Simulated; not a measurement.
```xyz
12
Lattice="4.5727 0.0000 0.0000 0.0000 4.5727 0.0000 0.0000 0.0000 4.5727" Properties=species:S:1:pos:R:3 pbc="T T T"
O     0.0000    0.0000    0.0000
O     2.2864    2.2864    0.0000
O     2.2864    0.0000    2.2864
O     0.0000    2.2864    2.2864
Li    1.1432    1.1432    1.1432
Li    3.4296    3.4296    1.1432
Li    3.4296    1.1432    3.4296
Li    1.1432    3.4296    3.4296
Li    3.4296    1.1432    1.1432
Li    1.1432    3.4296    1.1432
Li    1.1432    1.1432    3.4296
Li    3.4296    3.4296    3.4296
```

Space group Fm-3m; started from the antifluorite prototype, which need not be the ambient phase.

Method: DFT, HSE06, plane waves, PAW.

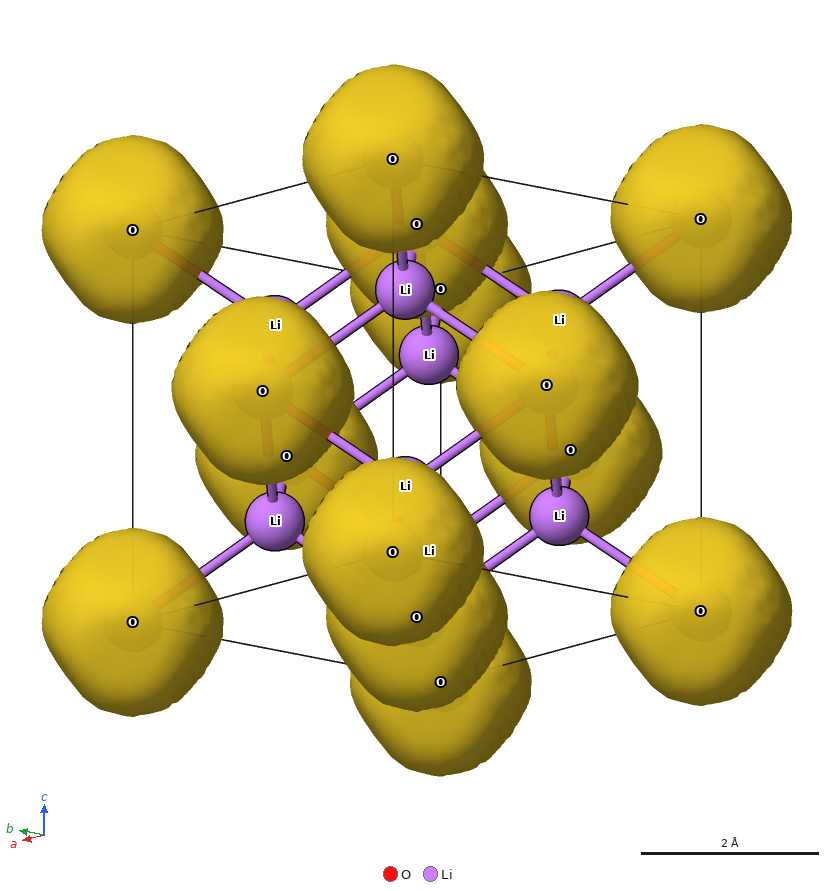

Li$_{2}$O. Isosurface of the electron localisation function at 0.65 (yellow), seen at an oblique angle. Only the valence region is drawn (cores and ρ < 0.01 e/Å³ removed). Sticks mark near contacts.

Core electrons are frozen (PAW), and the valence fields are smoothed inside the atomic spheres.

> Identify the bonds, lone pairs and shells in this picture.

The ELF exceeds this value in four regions wrapped around O (the valence shell of each), counted in one cell of 12 atoms. Any copies at cell faces, edges or corners count once.

Values along some short contacts:
Li–O (1.98 Å): the ELF peaks at about 0.85 in the valence shell of O, 0.6 Å from its nucleus, and falls to about 0 next to Li: an ionic contact with no shared pair.

> Metal or insulator at this level of theory?

It is gapped, with a Kohn–Sham gap of 6.7 eV on the k-point mesh (the band edges may lie off the mesh, which would make the gap smaller).

Cost: the HSE06 single point behind this (3 atoms in its input) took 11 s of wall time on 4 threads (processor not recorded). Command: `dft run input.yaml --threads 4 --pin off --max-ram 3686MiB --backend cpu --events-out ev --progress --plain --runs-dir out`. The program was a development build.
